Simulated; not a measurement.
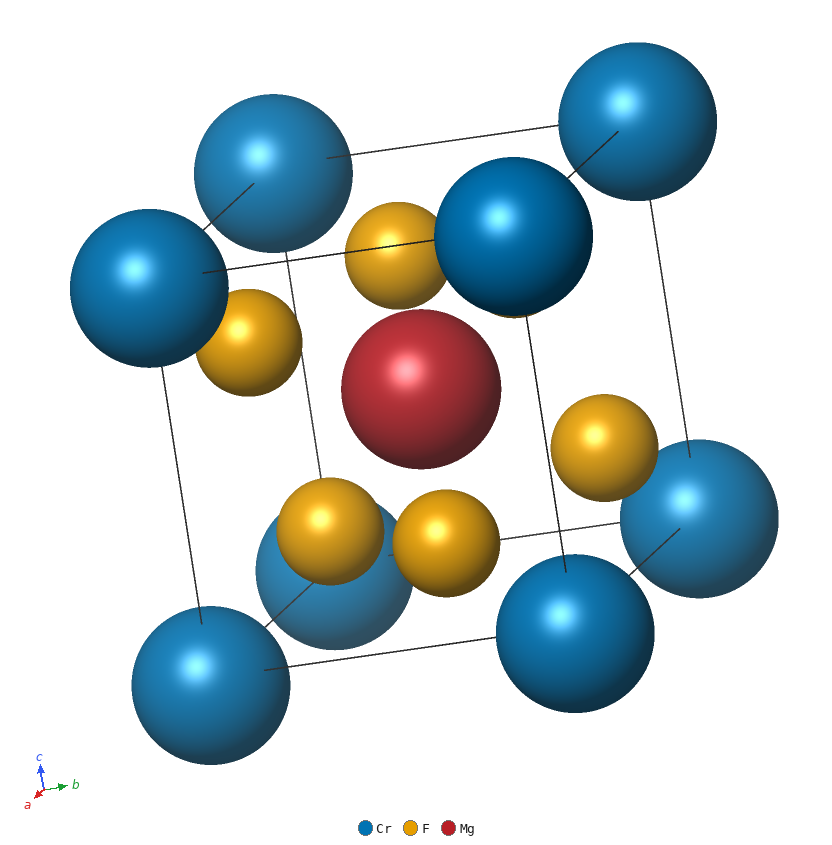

The crystal in a spheres-only representation, seen slightly off an axis. The cell (the run's own, in a reduced setting) is outlined; an atom on or near a face, edge or corner is repeated at each equivalent position.

```yaml
crystal:
  lattice:
    - [-2.44839, -4.36610, -0.01134]
    - [-5.01407, 0.06771, 0.06838]
    - [-2.42865, -1.47804, -4.28869]
  atoms:
    - { symbol: Cr, position: [0.00710, 0.00181, 0.98298] }
    - { symbol: F, position: [0.88494, 0.64663, 0.22131] }
    - { symbol: F, position: [0.65982, 0.25445, 0.23756] }
    - { symbol: F, position: [0.23733, 0.86458, 0.24576] }
    - { symbol: F, position: [0.13244, 0.35175, 0.76660] }
    - { symbol: F, position: [0.36487, 0.74710, 0.76054] }
    - { symbol: F, position: [0.74471, 0.14564, 0.75144] }
    - { symbol: Mg, position: [0.49232, 0.49388, 0.51588] }
```

Electronic-structure method: DFT, PAW plane waves, r2SCAN. Parameters: a basis cut at 500 eV, k-points about 0.36 Å⁻¹ apart, Fermi-Dirac smearing of 0.1 eV, collinear spins. The state is ferromagnetic.

### What does a Bader analysis give?

Mg +1.80 e; Cr +2.34 e; F -0.71 to -0.67 e.

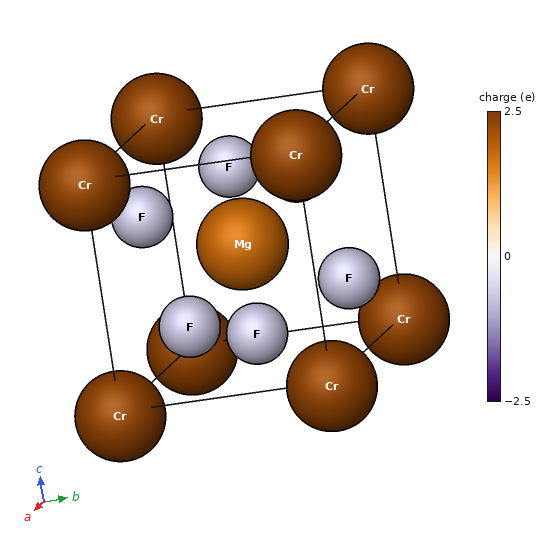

The atoms coloured by those charges.

About the cell: it is a known structure type with the cell strained and the atoms shaken on purpose, and it is unrelaxed. It went into a calculation with the program.

At this level of theory the cell isn't at rest (force components up to 1.7 eV/Å), so its distances can differ from those at equilibrium, the more so the softer the solid, and its magnetic state may change on relaxation.

Cost: the run behind this (8 atoms in its input) took 3.9 min on one thread (processor not recorded). The program was a development build.
